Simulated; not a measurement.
**Geometry relaxation of Ge**

Ge (Im-3m, 1 atom in the cell), computed with DFT, PBEsol, PAW with the program's default frozen-core files, scalar-relativistic, no spin polarisation.

The structure was built on a prototype by a generator; it need not be a known phase. It belongs to a series of runs on one base structure; here: cell relaxed at zero pressure.

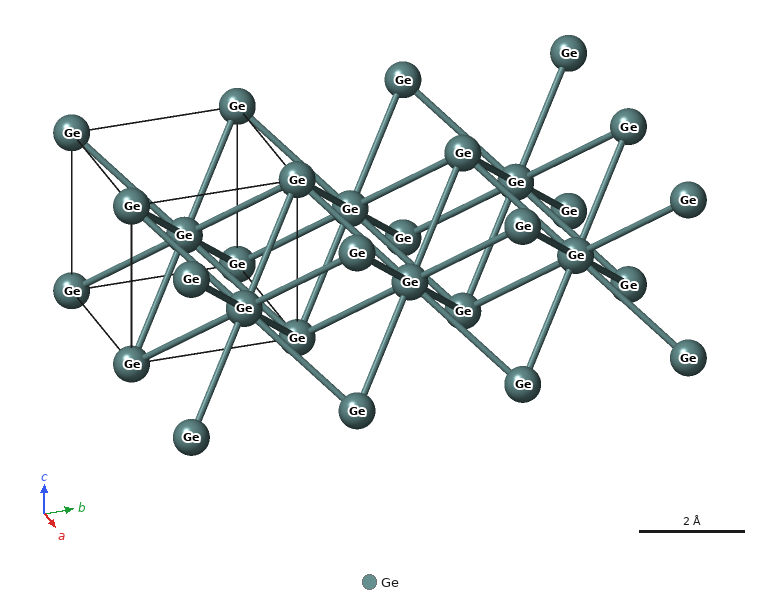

**Figure 1.** The input geometry (ball-and-stick view of the cell 2 times as large as that of the calculation, set on its symmetry axes, repeated 2 × 3 × 1, seen at an oblique angle). An atom can appear more than once, as a periodic image.

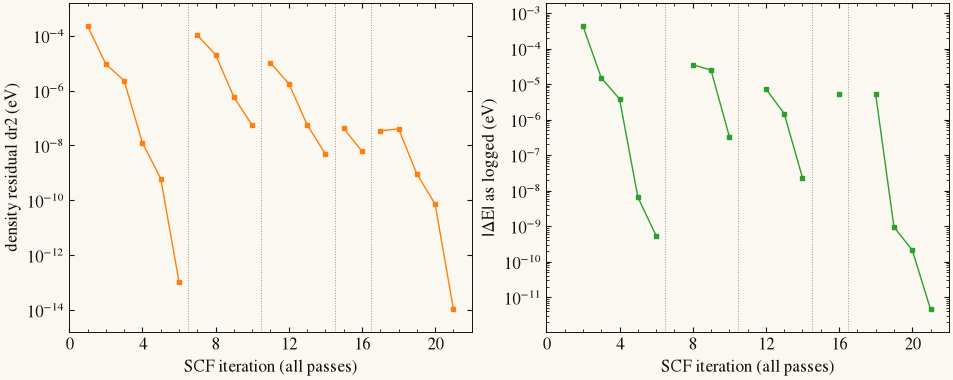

**Figure 2.** Convergence of the self-consistent field: density residual dr2 and size of the energy change against the SCF iteration. The dotted lines part the SCF passes of the relaxation: geometry steps, rejected trials and re-solves on a re-selected basis. The 5 passes take 2 to 6 iterations each, 21 in all.

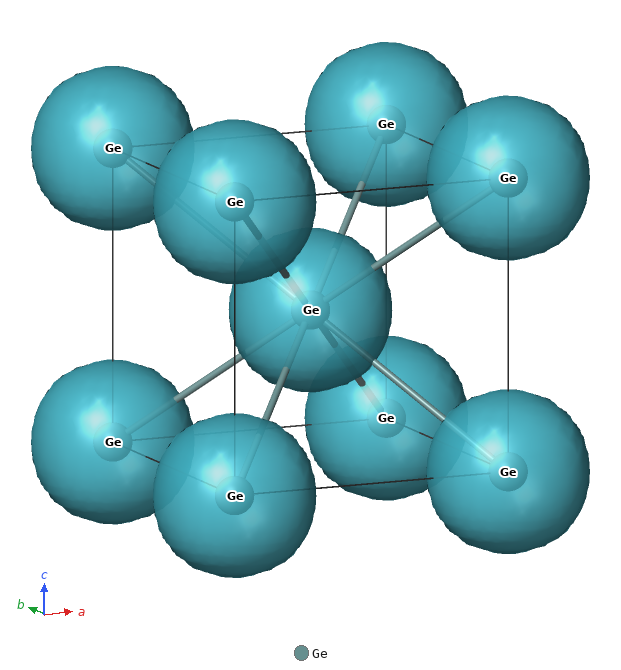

**Figure 3.** Isosurface of the valence charge density (pseudo) at 0.5 e/Å³ (cyan), seen slightly off an axis. Sticks mark near contacts. The outline is the cell set on symmetry axes. At this value the density breaks into separate islands; it holds about 75 % of the electrons treated as valence (semicore included). It is pinched off along the Ge–Ge (2.87 Å) contacts. On the grid the lowest density along these lines, outside the cores, is 0.23 e/Å³ (Ge–Ge, 2.87 Å). In a PAW calculation such maps are meaningful between the atoms, not at the nuclei.

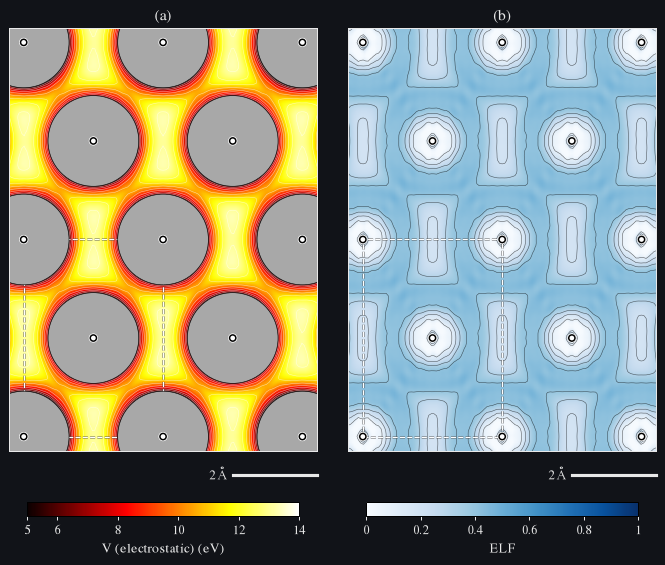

**Figure 4.** (a) electrostatic potential (local pseudopotential plus Hartree) felt by an electron; (b) ELF on the (101) plane of the conventional cell. Circles mark the nuclei in the plane (Ge). Grey discs, where drawn, cover atomic cores. Ge–Ge (2.87 Å): the ELF is about 0.40 at the midpoint, as expected for metallic bonding. Outside the cores the potential energy rises away from the atoms and is highest about 1.7 Å from the nearest atoms; outside the discs it spans about 7 eV, and its zero is arbitrary.

These pictures come from the run below.

Input:
```yaml
crystal:
  lattice:
    - [-1.6809877034, 1.6809877034, 1.6809877034]
    - [1.6809877034, -1.6809877034, 1.6809877034]
    - [1.6809877034, 1.6809877034, -1.6809877034]
  atoms:
    - { symbol: Ge, position: [0.0, 0.0, 0.0] }
kpoints:
  mp_grid: { grid: [21, 21, 21] }
scf:
  occupations: { method: fermi_dirac, width: 0.1 }
hamiltonian:
  xc: pbesol
  pseudopotentials: { kind: paw }
output:
  forces: true
  stress: true
  write_density: true
  write_potential: true
  elf: true
  volumetric_format: npy
relax:
  f_tol: 0.005
  max_steps: 40
  cell: {}
```

Run as:
```bash
dft run input.yaml --threads 1 --pin off --max-ram 3584MiB --backend cpu --events-out ev --progress --plain --runs-dir out
```

Log:
```
Engine: dft, aarch64-unknown-linux-gnu
Pseudopotentials: kind: paw
Pseudopotential: Ge, paw, valence charge 14, recommended cutoff 420 eV (normal), Ge.paw
Functional definition: PBEsol
  exchange = pbesol_x
  correlation = pbesol_c
Crystal: 1 atoms, lattice volume = 19.000 Å³
Basis set: ecut = 420 eV, 369 PW (Γ), exchange–correlation on 40×40×40 points (8 copies of the dense FFT grid, shifted against one another)
Bands: 11, of which v1, the nominal top of the filled ones, is band 7 counted from 1 (6 counted from 0)
Symmetry: 48 space group operations
Space group: Im-3m (ITA 229), of the structure as read, at distance tolerance 2.7e-5 Å
k-points: 286 of 9261
Non-local potential: Ge, projectors of the file, l = 0: 2, l = 1: 2, l = 2: 3, l = 3: 1
PAW form: soft (Blöchl's): semilocal exchange-correlation on the pseudo side does not see the compensation charge
PAW frozen core: Ge, regenerated for the run's functional, and the local potential with it (the file was generated under x = pbe(κ = 0.804, μ = 0.2195149727645171), c = pbe(β = 0.06672455060314922))
PAW one-centre angular grid: Ge, 590 points (default); XC on 64 Gauss nodes
Initial density: superposition of atomic densities (neutral atoms: chi_scale 0, normalization atom), corrected by the library's trained network
Initial wavefunctions: pseudopotential atomic-orbital guess
Functional: x = pbesol(κ = 0.804, μ = 0.12345679012345678), c = pbesol(β = 0.046)
SCF iter   1: F=—  HF=-4253.221968 eV  |F-HF|=—  |Δ(HF+E_count)|=         —  Δρ=1.40e-3  dr2=2.26e-4  ethr=1.77e-3  ⟨swp⟩=5.1  Hψ=17229  notcnv=0
preconditioner: auto → none  [metal: Δε(μ)=0.004 eV  Ē_g=26.970 eV  σ=0.100 eV  W_gap=0.01  n_scr=0 (ndim 8)  ℏωp=31.9 eV  f_vac=0.000  D(μ)=0.51/eV (n_scr^D=0)]
SCF iter   2: F=—  HF=-4253.221538 eV  |F-HF|=—  |Δ(HF+E_count)|=   4.29e-4  Δρ=3.87e-4  dr2=9.27e-6  ethr=1.62e-6  ⟨swp⟩=2.0  Hψ=7434  notcnv=0
SCF iter   3: F=—  HF=-4253.221553 eV  |F-HF|=—  |Δ(HF+E_count)|=   1.49e-5  Δρ=1.95e-4  dr2=2.31e-6  ethr=6.62e-8  ⟨swp⟩=2.0  Hψ=5122  notcnv=0
iter 4 did not close the SCF: its close was put off for the readings that it lacked (scf_convergence_deferred on its scf_iter line)
SCF iter   4: F=-4253.221557 eV  HF=-4253.221557 eV  |F-HF|=4.70e-9  |Δ(HF+E_count)|=   3.81e-6  Δρ=1.10e-5  dr2=1.24e-8  ethr=1.65e-8  ⟨swp⟩=2.0  Hψ=3686  notcnv=0
iter 5 did not close the SCF: its close was put off for the readings that it lacked (scf_convergence_deferred on its scf_iter line)
SCF iter   5: F=-4253.221557 eV  HF=-4253.221557 eV  |F-HF|=1.14e-9  |Δ(HF+E_count)|=   6.61e-9  Δρ=1.96e-6  dr2=6.21e-10  ethr=8.87e-11  ⟨swp⟩=2.5  Hψ=4990  notcnv=0
SCF iter   6: F=-4253.221557 eV  HF=-4253.221557 eV  |F-HF|=0.00e0  |Δ(HF+E_count)|=  5.34e-10  Δρ=5.16e-8  dr2=1.06e-13  ethr=4.43e-12  ⟨swp⟩=4.0  Hψ=13778  notcnv=0
SCF 1 converged in 6 iterations: F = -4253.221557 eV  dr2 = 1.06e-13
  greatest PAW one-centre occupation: 0.998 electrons in one spin orbital (limit 2), on the Ge atom at site 0 (counted from 0), in its partial waves of l = 2
relax step   1: F+E_penalty+E_count = -4253.22155714 eV  Δ(F+E_penalty+E_count) = +0.000e0 eV  max|allowed force component| = 0.000e0 eV/Å  Δτ_max = 0.0000 Å  P = -2.597 GPa  Ω = 19.000 Å³  (6 SCF iters, accepted)
Crystal: 1 atoms, lattice volume = 18.037 Å³
Initial density: handed on by an earlier stage of this run
Initial wavefunctions: those handed on with the density
iter 1 solved again at ethr=7.12e-7 eV; its pass at ethr=3.10e-3 eV (dr2=9.97e-5 eV) is discarded
SCF iter   1: F=—  HF=-4253.226878 eV  |F-HF|=—  |Δ(HF+E_count)|=         —  Δρ=1.04e-3  dr2=1.05e-4  ethr=7.12e-7  ⟨swp⟩=2.3  Hψ=24496  notcnv=0
preconditioner: auto → none  [metal: Δε(μ)=0.048 eV  Ē_g=27.329 eV  σ=0.100 eV  W_gap=0.12  n_scr=0 (ndim 8)  ℏωp=32.7 eV  f_vac=0.000  D(μ)=0.53/eV (n_scr^D=0)]
SCF iter   2: F=—  HF=-4253.226913 eV  |F-HF|=—  |Δ(HF+E_count)|=   3.51e-5  Δρ=5.37e-4  dr2=2.01e-5  ethr=7.12e-7  ⟨swp⟩=2.0  Hψ=4702  notcnv=0
SCF iter   3: F=—  HF=-4253.226938 eV  |F-HF|=—  |Δ(HF+E_count)|=   2.46e-5  Δρ=6.90e-5  dr2=5.78e-7  ethr=1.44e-7  ⟨swp⟩=2.0  Hψ=4576  notcnv=0
SCF iter   4: F=-4253.226937 eV  HF=-4253.226937 eV  |F-HF|=2.36e-8  |Δ(HF+E_count)|=   3.34e-7  Δρ=1.77e-5  dr2=5.43e-8  ethr=7.14e-10  ⟨swp⟩=7.5  Hψ=16586  notcnv=0
SCF 2 converged in 4 iterations: F = -4253.226937 eV  dr2 = 5.43e-8
  Residual-converged pass: ⟨swp⟩=1.1  Hψ=4312  notcnv=0  max |occ|·‖R‖ = 7.1e-9 eV (tolerance 1.0e-8 eV)  dr2=5.43e-8  dr2_onsite=3.68e-8  max |Δocc| = 2.9e-10
relax step   2: F+E_penalty+E_count = -4253.22693717 eV  Δ(F+E_penalty+E_count) = -5.380e-3 eV  max|allowed force component| = 0.000e0 eV/Å  Δτ_max = 0.0000 Å  P = +1.036 GPa  Ω = 18.037 Å³  energy of the carried Pulay correction = +1.858e-4 eV  (4 SCF iters, dr2 threshold 1.00e-7 eV, accepted)
Crystal: 1 atoms, lattice volume = 18.301 Å³
iter 1 solved again at ethr=5.03e-8 eV; its pass at ethr=3.10e-3 eV (dr2=7.04e-6 eV) is discarded
SCF iter   1: F=—  HF=-4253.227667 eV  |F-HF|=—  |Δ(HF+E_count)|=         —  Δρ=3.08e-4  dr2=1.01e-5  ethr=5.03e-8  ⟨swp⟩=2.0  Hψ=23283  notcnv=0
preconditioner: auto → none  [metal: Δε(μ)=0.032 eV  Ē_g=27.261 eV  σ=0.100 eV  W_gap=0.08  n_scr=0 (ndim 8)  ℏωp=32.5 eV  f_vac=0.000  D(μ)=0.53/eV (n_scr^D=0)]
SCF iter   2: F=—  HF=-4253.227675 eV  |F-HF|=—  |Δ(HF+E_count)|=   7.33e-6  Δρ=1.55e-4  dr2=1.81e-6  ethr=5.03e-8  ⟨swp⟩=3.0  Hψ=4822  notcnv=0
SCF iter   3: F=—  HF=-4253.227676 eV  |F-HF|=—  |Δ(HF+E_count)|=   1.47e-6  Δρ=2.14e-5  dr2=5.72e-8  ethr=7.14e-10  ⟨swp⟩=5.9  Hψ=16098  notcnv=0
SCF iter   4: F=-4253.227676 eV  HF=-4253.227676 eV  |F-HF|=6.50e-10  |Δ(HF+E_count)|=   2.30e-8  Δρ=5.67e-6  dr2=4.88e-9  ethr=4.09e-10  ⟨swp⟩=6.5  Hψ=14604  notcnv=0
SCF 3 converged in 4 iterations: F = -4253.227676 eV  dr2 = 4.88e-9
relax step   3: F+E_penalty+E_count = -4253.22767621 eV  Δ(F+E_penalty+E_count) = -7.390e-4 eV  max|allowed force component| = 0.000e0 eV/Å  Δτ_max = 0.0000 Å  P = -0.063 GPa  Ω = 18.301 Å³  energy of the carried Pulay correction = +1.338e-4 eV  (4 SCF iters, dr2 threshold 1.00e-7 eV, accepted)
Crystal: 1 atoms, lattice volume = 18.286 Å³
iter 1 solved again at ethr=1.95e-10 eV; its pass at ethr=3.10e-3 eV (dr2=2.73e-8 eV) is discarded
SCF iter   1: F=—  HF=-4253.227677 eV  |F-HF|=—  |Δ(HF+E_count)|=         —  Δρ=1.72e-5  dr2=4.23e-8  ethr=1.95e-10  ⟨swp⟩=2.0  Hψ=23003  notcnv=0
preconditioner: auto → none  [metal: Δε(μ)=0.031 eV  Ē_g=27.260 eV  σ=0.100 eV  W_gap=0.08  n_scr=0 (ndim 8)  ℏωp=32.5 eV  f_vac=0.000  D(μ)=0.53/eV (n_scr^D=0)]
SCF iter   2: F=-4253.227682 eV  HF=-4253.227682 eV  |F-HF|=2.44e-10  |Δ(HF+E_count)|=   5.22e-6  Δρ=7.88e-6  dr2=6.07e-9  ethr=7.19e-11  ⟨swp⟩=4.0  Hψ=15023  notcnv=0
SCF 4 converged in 2 iterations: F = -4253.227682 eV  dr2 = 6.07e-9
relax step   4: F+E_penalty+E_count = -4253.22768235 eV  Δ(F+E_penalty+E_count) = -6.150e-6 eV  max|allowed force component| = 0.000e0 eV/Å  Δτ_max = 0.0000 Å  P = -0.001 GPa  Ω = 18.286 Å³  energy of the carried Pulay correction = +1.369e-4 eV  (2 SCF iters, dr2 threshold 1.01e-8 eV, accepted)
Initial wavefunctions: pseudopotential atomic-orbital guess (no wavefunctions were taken with the density)
iter 1 solved again at ethr=6.30e-9 eV; its pass at ethr=3.10e-3 eV (dr2=8.83e-7 eV) is discarded
SCF iter   1: F=—  HF=-4253.227536 eV  |F-HF|=—  |Δ(HF+E_count)|=         —  Δρ=2.35e-5  dr2=3.38e-8  ethr=6.30e-9  ⟨swp⟩=3.0  Hψ=25064  notcnv=0
SCF iter   2: F=—  HF=-4253.227541 eV  |F-HF|=—  |Δ(HF+E_count)|=   5.13e-6  Δρ=2.08e-5  dr2=4.04e-8  ethr=2.42e-10  ⟨swp⟩=2.0  Hψ=5133  notcnv=0
SCF iter   3: F=—  HF=-4253.227541 eV  |F-HF|=—  |Δ(HF+E_count)|=  9.50e-10  Δρ=4.25e-6  dr2=9.17e-10  ethr=2.42e-10  ⟨swp⟩=2.8  Hψ=4668  notcnv=0
SCF iter   4: F=—  HF=-4253.227541 eV  |F-HF|=—  |Δ(HF+E_count)|=  2.12e-10  Δρ=9.24e-7  dr2=7.16e-11  ethr=6.55e-12  ⟨swp⟩=2.0  Hψ=5048  notcnv=0
SCF iter   5: F=-4253.227541 eV  HF=-4253.227541 eV  |F-HF|=9.09e-13  |Δ(HF+E_count)|=  4.55e-12  Δρ=1.12e-8  dr2=1.05e-14  ethr=1.00e-12  ⟨swp⟩=4.9  Hψ=10533  notcnv=0
SCF 5 converged in 5 iterations: F = -4253.227541 eV  dr2 = 1.05e-14
relax step   5: F+E_penalty+E_count = -4253.22754122 eV  Δ(F+E_penalty+E_count) = +1.411e-4 eV  max|allowed force component| = 0.000e0 eV/Å  Δτ_max = 0.0000 Å  P = +0.002 GPa  Ω = 18.286 Å³  stress off target by 2.10e-3 GPa  SCF on the basis re-selected at this cell (its energy is not comparable with the rows above)  (5 SCF iters)
basis re-selected at this cell: Δ(F+E_penalty+E_count) = +1.411e-4 eV, ΔP = +0.003 GPa vs the last step (what re-selecting the basis moved, of the pressure what is left beyond the Pulay correction that the steps carried, after the strain that the cell walked since its last selection, with what the two solves' SCF thresholds leave and, on support functions, any second-order correction that the steps lacked; it is no measure of the basis error at this ecutwfc). This SCF's stress stands 2.10e-3 GPa from its target on what of the cell is left free (relax.cell.stress_tol is 5.00e-2 GPa) and its largest allowed force component is 0.00e0 eV/Å (relax.f_tol is 5.00e-3 eV/Å): within both
SCF converged after 5 iterations
Free energy (F): -4253.227541 eV
Harris-Foulkes:  -4253.227541 eV  (|F-HF|=9.09e-13)
Internal energy: -4253.210574 eV  (E = F + TS)
E sigma→0 (E₀):  -4253.219057 eV
Entropy (-TS):   -0.016968 eV (-16.968 meV/atom)
Fermi energy:    11.410231 eV
--- Per-component energies (eV) ---
  E_band       = -108.413127
  E_kinetic    = 110.746446
  E_local      = -2103.027540  (includes V_loc(G=0)·N_el)
  E_nonlocal   = 416.786045
  E_hartree    = 919.343784
  E_xc         = -75.299307
  E_vxc        = -65.028181  (∫ρ·V_xc dr)
  E_paw        = -1975.496240  (= ΣΔE_a)
  E_vpaw       = -306.577693  (= ΣTr[D̂ρ^β])
  E_aug_tail   = 0.000227  (compensation charges beyond the density's cutoff)
  E_ewald      = -1547.181924
  E_core_change = 0.917936  (= ΣΔE_core)
  E_smearing   = -0.016968  (= −TS)
  E_closure    = 0.000000  (closes the sum)
  Σ components = -4253.227541   (vs F -4253.227541, Δ=0.00e0)
--- Forces (eV/Å), atoms counted from 1 ---
  atom   1  Ge    -0.00000000     0.00000000     0.00000000
  max |Σ_I F_I| component: 5.96e-32 eV/Å
--- Stress (GPa, compression-positive) ---
        0.002100       0.000000       0.000000
        0.000000       0.002100      -0.000000
        0.000000       0.000000       0.002100
  P = ⅓ Tr σ = 0.0021 GPa (0.021 kbar)
--- Band table (eV; the first three rows and the last of 286) ---
  k-point 0: bands = ["-13.2957", "-13.2957", "-13.2957", "-13.2012", "-13.2012", "-1.9933", "20.9157", "20.9157", "20.9157", "26.5125", "26.5125"]
  k-point 1: bands = ["-13.2965", "-13.2947", "-13.2924", "-13.2020", "-13.2013", "-1.9319", "20.3992", "20.6615", "20.8504", "26.0098", "26.1199"]
  k-point 2: bands = ["-13.2986", "-13.2920", "-13.2827", "-13.2044", "-13.2015", "-1.7475", "19.0970", "20.0460", "20.6592", "25.1436", "25.1528"]
  k-point 285: bands = ["-13.3164", "-13.3157", "-13.1590", "-13.1590", "-13.1587", "8.7824", "10.9730", "10.9730", "11.0054", "15.7888", "16.0242"]
--- Relaxed structure (4 steps of the walk, 4 accepted, 1 SCFs on fresh bases) ---
  F+E_penalty+E_count = -4253.22754122 eV   max|allowed force component| = 0.000e0 eV/Å   (the final SCF, on the basis selected at the relaxed cell)
  cell:  # Å, volume = 18.2856 Å³
    - [-1.6596496272244645, 1.6596496272244645, 1.6596496272244645]
    - [1.6596496272244645, -1.6596496272244645, 1.6596496272244645]
    - [1.6596496272244645, 1.6596496272244645, -1.6596496272244645]
  atoms:
    - { symbol: Ge, position: [0.0, 0.0, 0.0] }
```

File rho_z.tsv:
```
# z_ang	rho[e/angstrom^3]
# format = dft-planar-average/11
# lattice	-1.659649627	1.659649627	1.659649627
# lattice	1.659649627	-1.659649627	1.659649627
# lattice	1.659649627	1.659649627	-1.659649627
# sites	1
# site	32	0.000000000	0.000000000	0.000000000
0.000000	2.415465e0
0.143730	2.125621e0
0.287460	1.490126e0
0.431190	9.105389e-1
0.574919	5.553385e-1
0.718649	3.748802e-1
0.862379	2.832167e-1
1.006109	2.313675e-1
1.149839	2.016743e-1
1.293569	1.857414e-1
1.437299	1.801209e-1
1.581029	1.857414e-1
1.724758	2.016743e-1
1.868488	2.313675e-1
2.012218	2.832167e-1
2.155948	3.748802e-1
2.299678	5.553385e-1
2.443408	9.105389e-1
2.587138	1.490126e0
2.730868	2.125621e0
```

File v_z.tsv:
```
# z_ang	v_es[eV]	v_tot[eV]
# format = dft-planar-average/11
# xc	pbesol
# density_cutoff_ev	1680
# datasets	Ge=:simpson_from_first_knot:soft:shift=-1170623
# lattice	-1.659649627	1.659649627	1.659649627
# lattice	1.659649627	-1.659649627	1.659649627
# lattice	1.659649627	1.659649627	-1.659649627
# sites	1
# site	32	0.000000000	0.000000000	0.000000000
0.000000	-5.078215e-1	-1.298559e1
0.143730	-2.190491e-1	-1.262058e1
0.287460	6.125637e-1	-1.155660e1
0.431190	1.892224e0	-9.893146e0
0.574919	3.497821e0	-7.785907e0
0.718649	5.333702e0	-5.410186e0
0.862379	7.298800e0	-2.964308e0
1.006109	9.161456e0	-7.144610e-1
1.149839	1.056503e1	9.877025e-1
1.293569	1.132752e1	1.935084e0
1.437299	1.155491e1	2.221036e0
1.581029	1.132752e1	1.935084e0
1.724758	1.056503e1	9.877025e-1
1.868488	9.161456e0	-7.144610e-1
2.012218	7.298800e0	-2.964308e0
2.155948	5.333702e0	-5.410186e0
2.299678	3.497821e0	-7.785907e0
2.443408	1.892224e0	-9.893146e0
2.587138	6.125637e-1	-1.155660e1
2.730868	-2.190491e-1	-1.262058e1
```

Trajectory as extended XYZ (Å, eV, eV/Å), 5 frames, from step=1 to step=5:
```
1
Lattice="-1.6810 1.6810 1.6810 1.6810 -1.6810 1.6810 1.6810 1.6810 -1.6810" Properties=species:S:1:pos:R:3:forces:R:3 step=1 energy=-4253.22156 pressure_GPa=-2.60
Ge    0.0000    0.0000    0.0000    0.0000   0.0000   0.0000
1
Lattice="-1.6521 1.6521 1.6521 1.6521 -1.6521 1.6521 1.6521 1.6521 -1.6521" Properties=species:S:1:pos:R:3:forces:R:3 step=2 energy=-4253.22694 pressure_GPa=1.04
Ge    0.0000    0.0000    0.0000    0.0000   0.0000   0.0000
1
Lattice="-1.6601 1.6601 1.6601 1.6601 -1.6601 1.6601 1.6601 1.6601 -1.6601" Properties=species:S:1:pos:R:3:forces:R:3 step=3 energy=-4253.22768 pressure_GPa=-0.06
Ge    0.0000    0.0000    0.0000    0.0000   0.0000   0.0000
1
Lattice="-1.6597 1.6597 1.6597 1.6597 -1.6597 1.6597 1.6597 1.6597 -1.6597" Properties=species:S:1:pos:R:3:forces:R:3 step=4 energy=-4253.22768 pressure_GPa=-0.00
Ge    0.0000    0.0000    0.0000    0.0000   0.0000   0.0000
1
Lattice="-1.6597 1.6597 1.6597 1.6597 -1.6597 1.6597 1.6597 1.6597 -1.6597" Properties=species:S:1:pos:R:3:forces:R:3 step=5 energy=-4253.22754 pressure_GPa=0.00
Ge    0.0000    0.0000    0.0000    0.0000   0.0000   0.0000
```

Key numbers:

| quantity | value |
| --- | --- |
| outcome | converged |
| space group (tolerance 0.01 Å) | Im-3m (229) |
| electrons treated | 14 |
| free energy | −4253.2275 eV |
| Fermi energy | 11.410 eV |
| pressure | 0.00 GPa |
| final volume | 18.29 Å³ |
| largest force (length of the vector) at the end | under 0.001 eV/Å |
| final cell | a = 2.875 Å, b = 2.875 Å, c = 2.875 Å, α = 109.47°, β = 109.47°, γ = 109.47° |
| hardware | 1 thread of Arm Neoverse V2, 112 GiB of memory available, shared host |
| wall time | 12 s |
| peak memory | 0.35 GiB |
